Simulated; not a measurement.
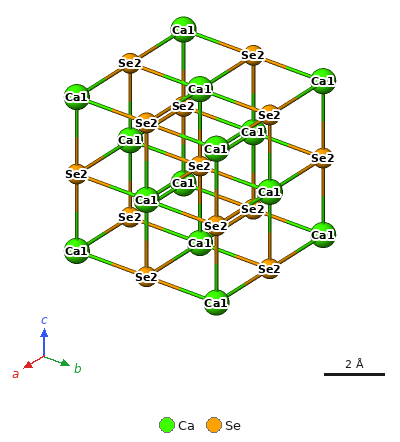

Fig. 1: The input geometry of run 1 (ball-and-stick view of the cell 4 times as large as that of the calculation, set on its symmetry axes, seen at an oblique angle; atoms are numbered from 1 in the order of the input). Near neighbours in the crystal (not all of them lie inside the picture): Ca has 6 Se at 2.97 Å; Se has 6 Ca at 2.97 Å.

## CaSe: a failed or faulty run and its cure

System: CaSe (Fm-3m, 2 atoms in the cell).
Method of run 1: DFT, r2SCAN, plane waves, PAW, no spin polarisation.

The structure was built on a prototype by a generator. Some settings of this run were made unusual or wrong on purpose. The geometry comes from this level: r2SCAN. Text and figures count atoms from 1; the logs count them from 0 in places.

Input file, run 1:
```yaml
crystal:
  lattice:
    - [0.0, 2.9675351129, 2.9675351129]
    - [2.9675351129, 0.0, 2.9675351129]
    - [2.9675351129, 2.9675351129, 0.0]
  atoms:
    - { symbol: Ca, position: [0.0, 0.0, 0.0] }
    - { symbol: Se, position: [0.5, 0.5, 0.5] }
kpoints:
  mp_grid: { grid: [6, 6, 6] }
hamiltonian:
  xc: r2scan
scf:
  occupations: { method: fixed }
  n_extra_bands: 4
  max_iter: 100
output:
  forces: true
  stress: true
  eigenvalues: true
basis:
  ecutwfc: 40
```

Launched with:
```bash
dft run input.yaml --threads 4 --pin off --max-ram 3686MiB --backend cpu --events-out ev --progress --plain --runs-dir out
```

Hardware: 4 threads of Intel Xeon (Granite Rapids), 128 GiB of memory available, shared host.

Output, shortened to warnings, some set-up lines, iterations and results (run 1):
```
Warning: basis.ecutwfc = 40 eV is below the records' recommended 500 eV, and the density's cutoff is lower with it unless basis.ecutrho_ratio is high enough to keep the records' density cutoff: compare with a run at a higher cutoff
WARN: a fill by count may have filled part of one level: at k-index 9 the highest filled band, 17.334785 eV, and the lowest empty band, 17.334785 eV, stand 7.105e-15 eV apart, within the solve's uncertainty, 3.162e-4 eV. If they are one level, whatever splits it, however little, can move the result. A smearing (`scf.occupations.method` with a `width`) well over the split that the run's …
Basis set: ecut = 40 eV, 27 PW (Γ), exchange–correlation on 36×36×36 points (64 copies of the dense FFT grid, shifted against one another)
Symmetry: 48 space group operations
k-points: 16 of 216
Initial density: superposition of atomic densities (neutral atoms: chi_scale 0, normalization atom), corrected by the library's trained network
[...]
SCF iter   1: F=—  HF=-6531.923591 eV  |F-HF|=—  |Δ(HF+E_count)|=         —  Δρ=1.68e0  dr2=1.25e3  dr2_τ=1.23e1  ethr=1.77e-3  ⟨swp⟩=1.0  Hψ=474  notcnv=0
SCF iter   2: F=—  HF=-5488.741580 eV  |F-HF|=—  |Δ(HF+E_count)|=    1.04e3  Δρ=7.98e-1  dr2=2.33e2  dr2_τ=1.33e1  ethr=1.77e-3  ⟨swp⟩=3.2  Hψ=885  notcnv=0  defer=15
SCF iter   3: F=—  HF=-5234.291004 eV  |F-HF|=—  |Δ(HF+E_count)|=    2.54e2  Δρ=6.03e-2  dr2=1.96e0  dr2_τ=1.39e-1  ethr=1.77e-3  ⟨swp⟩=2.5  Hψ=628  notcnv=0  defer=21
SCF iter   4: F=—  HF=-5232.396435 eV  |F-HF|=—  |Δ(HF+E_count)|=    1.89e0  Δρ=8.61e-3  dr2=8.45e-2  dr2_τ=1.02e-3  ethr=1.77e-3  ⟨swp⟩=1.6  Hψ=418  notcnv=0  defer=12
SCF iter   5: F=—  HF=-5232.340891 eV  |F-HF|=—  |Δ(HF+E_count)|=   5.55e-2  Δρ=3.95e-4  dr2=1.29e-4  dr2_τ=2.21e-6  ethr=3.25e-4  ⟨swp⟩=1.2  Hψ=339  notcnv=0  defer=6
SCF iter   6: F=—  HF=-5232.340859 eV  |F-HF|=—  |Δ(HF+E_count)|=   3.26e-5  Δρ=6.91e-5  dr2=4.29e-6  dr2_τ=6.34e-8  ethr=4.94e-7  ⟨swp⟩=1.9  Hψ=353  notcnv=0  defer=9
SCF iter   7: F=—  HF=-5232.340859 eV  |F-HF|=—  |Δ(HF+E_count)|=   5.58e-7  Δρ=1.02e-5  dr2=1.22e-7  dr2_τ=1.71e-9  ethr=1.65e-8  ⟨swp⟩=1.2  Hψ=275  notcnv=0  defer=7
SCF iter   8: F=-5232.340859 eV  HF=-5232.340859 eV  |F-HF|=8.29e-10  |Δ(HF+E_count)|=   9.49e-8  Δρ=1.04e-6  dr2=1.16e-9  dr2_τ=1.23e-11  ethr=3.85e-10  ⟨swp⟩=3.9  Hψ=812  …
SCF 1 converged in 8 iterations: F = -5232.340859 eV  dr2 = 1.16e-9
SCF converged after 8 iterations
Free energy (F): -5232.340859 eV
Harris-Foulkes:  -5232.340859 eV  (|F-HF|=8.29e-10)
Internal energy: -5232.340859 eV  (E = F + TS)
E sigma→0 (E₀):  -5232.340859 eV
Fermi energy:    19.870902 eV
--- Per-component energies (eV) ---
  E_band       = -173.211470
  E_kinetic    = 572.267092
  E_local      = -495.621541  (includes V_loc(G=0)·N_el)
  E_nonlocal   = -61.517176
  E_hartree    = 101.807786
  E_xc         = -318.674608
  E_vxc        = -418.854639  (∫ρ·V_xc dr)
  E_paw        = -2628.124091  (= ΣΔE_a)
  E_vpaw       = 2.136714  (= ΣTr[D̂ρ^β])
  E_aug_tail   = 2.564087  (compensation charges beyond the density's cutoff)
  E_vtau       = 22.197845  (kinetic-family band-sum trace: ∫τ·v_τ [+ j·A + Jᵃ·Aᵃ] dr)
  E_ewald      = -2403.056974
  E_core_change = -1.985436  (= ΣΔE_core)
  E_smearing   = -0.000000  (= −TS)
  E_closure    = -0.000000  (closes the sum)
  Σ components = -5232.340859   (vs F -5232.340859, Δ=0.00e0)
--- Forces (eV/Å), atoms counted from 1 ---
  atom   1  Ca    -0.00000000     0.00000000     0.00000000
  atom   2  Se     0.00000000    -0.00000000     0.00000000
  max |Σ_I F_I| component: 1.70e-29 eV/Å
--- Stress (GPa, compression-positive) ---
    -3231.261215       0.000000      -0.000000
        0.000000   -3231.261215      -0.000000
       -0.000000      -0.000000   -3231.261215
  P = ⅓ Tr σ = -3231.2612 GPa (-32312.612 kbar)
```

### What should be changed in this input?

Some settings of this run were drawn to be unusual or wrong. It converged; results that depend on the unusual settings are not reference values. Notes on the run: filled and empty bands overlap; the cutoff is below the recommended one.

A run of the same system that converges differs from this input as follows (lines with − go, lines with + come):
```diff
-  max_iter: 100
-basis:
-  ecutwfc: 40
```

Output, shortened to warnings, some set-up lines, iterations and results (run 2):
```
Basis set: ecut = 500 eV, 1363 PW (Γ), exchange–correlation on 128×128×128 points (64 copies of the dense FFT grid, shifted against one another)
Symmetry: 48 space group operations
k-points: 16 of 216
Initial density: superposition of atomic densities (neutral atoms: chi_scale 0, normalization atom), corrected by the library's trained network
[...]
SCF iter   1: F=—  HF=-7304.412817 eV  |F-HF|=—  |Δ(HF+E_count)|=         —  Δρ=5.68e-3  dr2=2.55e-2  dr2_τ=8.94e-3  ethr=1.77e-3  ⟨swp⟩=4.1  Hψ=1312  notcnv=0  defer=9
SCF iter   2: F=—  HF=-7304.448353 eV  |F-HF|=—  |Δ(HF+E_count)|=   3.55e-2  Δρ=1.83e-3  dr2=9.73e-4  dr2_τ=4.13e-4  ethr=9.82e-5  ⟨swp⟩=3.9  Hψ=694  notcnv=0  defer=27
SCF iter   3: F=—  HF=-7304.448425 eV  |F-HF|=—  |Δ(HF+E_count)|=   7.25e-5  Δρ=8.72e-4  dr2=1.92e-4  dr2_τ=1.75e-5  ethr=3.74e-6  ⟨swp⟩=2.0  Hψ=516  notcnv=0  defer=28
SCF iter   4: F=—  HF=-7304.448531 eV  |F-HF|=—  |Δ(HF+E_count)|=   1.06e-4  Δρ=2.83e-4  dr2=2.18e-5  dr2_τ=4.12e-6  ethr=7.37e-7  ⟨swp⟩=3.0  Hψ=429  notcnv=0  defer=28
SCF iter   5: F=—  HF=-7304.448535 eV  |F-HF|=—  |Δ(HF+E_count)|=   4.42e-6  Δρ=4.23e-5  dr2=5.17e-7  dr2_τ=4.50e-8  ethr=8.37e-8  ⟨swp⟩=2.9  Hψ=511  notcnv=0  defer=3
SCF iter   6: F=-7304.448535 eV  HF=-7304.448535 eV  |F-HF|=1.56e-8  |Δ(HF+E_count)|=   3.62e-8  Δρ=5.64e-6  dr2=1.56e-8  dr2_τ=1.32e-9  ethr=3.85e-10  ⟨swp⟩=7.0  Hψ=1482  …
SCF 1 converged in 6 iterations: F = -7304.448535 eV  dr2 = 1.56e-8
SCF converged after 6 iterations
Free energy (F): -7304.448535 eV
Harris-Foulkes:  -7304.448535 eV  (|F-HF|=1.56e-8)
Internal energy: -7304.448535 eV  (E = F + TS)
E sigma→0 (E₀):  -7304.448535 eV
Fermi energy:    6.700137 eV
--- Per-component energies (eV) ---
  E_band       = -534.975470
  E_kinetic    = 398.440976
  E_local      = -3217.100248  (includes V_loc(G=0)·N_el)
  E_nonlocal   = -533.371855
  E_hartree    = 1477.640146
  E_xc         = -236.841301
  E_vxc        = -301.808071  (∫ρ·V_xc dr)
  E_paw        = -2788.173636  (= ΣΔE_a)
  E_vpaw       = 146.806450  (= ΣTr[D̂ρ^β])
  E_aug_tail   = -0.000208  (compensation charges beyond the density's cutoff)
  E_vtau       = 16.779892  (kinetic-family band-sum trace: ∫τ·v_τ [+ j·A + Jᵃ·Aᵃ] dr)
  E_ewald      = -2403.056974
  E_core_change = -1.985436  (= ΣΔE_core)
  E_smearing   = -0.000000  (= −TS)
  E_closure    = 0.000000  (closes the sum)
  Σ components = -7304.448535   (vs F -7304.448535, Δ=0.00e0)
--- Forces (eV/Å), atoms counted from 1 ---
  atom   1  Ca    -0.00000000     0.00000000    -0.00000000
  atom   2  Se     0.00000000     0.00000000     0.00000000
  max |Σ_I F_I| component: 1.18e-29 eV/Å
--- Stress (GPa, compression-positive) ---
       -0.005534      -0.000000       0.000000
       -0.000000      -0.005534      -0.000000
        0.000000      -0.000000      -0.005534
  P = ⅓ Tr σ = -0.0055 GPa (-0.055 kbar)
```

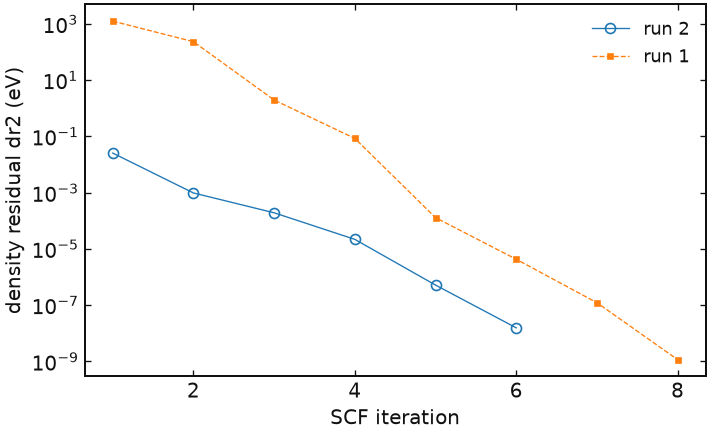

Fig. 2: Convergence of the two runs: density residual dr2 against the SCF iteration. Run 2 takes 6 iterations in all, and run 1 takes 8.

The two runs side by side:

```csv
quantity,run 1,run 2
outcome,converged,converged
free energy per atom (eV),−2616.1704,−3652.2243
gap on the mesh (eV),0.00,2.52
pressure (GPa),−3231.26,−0.01
largest force (eV/Å),0.000,0.000
SCF iterations,8,6
irreducible k-points,16,16
plane waves at Γ,27,1363
```

The free energy of run 2 is 1036053.8 meV per atom lower, which comes mainly from the change of cutoff or grids; a solver setting shouldn't move a converged energy. A gap of 2.52 eV opens on the mesh, where run 1 has none. The pressure goes from −3231.26 to −0.01 GPa. More plane waves can only lower the energy of a fixed Hamiltonian, so the higher cutoff gives the lower value. The lower cutoff gives the lower pressure, as an incomplete plane-wave basis does (Pulay stress). The SCF takes 6 iterations against 8. The plane waves at Γ go from 27 to 1363.

Time and hardware: of two timed runs behind this (inputs of 2 atoms), the shorter took 0.3 s of wall time and the longer 0.72 s, on 4 threads of Intel Xeon 6975P-C (Granite Rapids). Among them: r2SCAN single point, 0.72 s. The machines were shared, so the times are rough. The program was a development build.
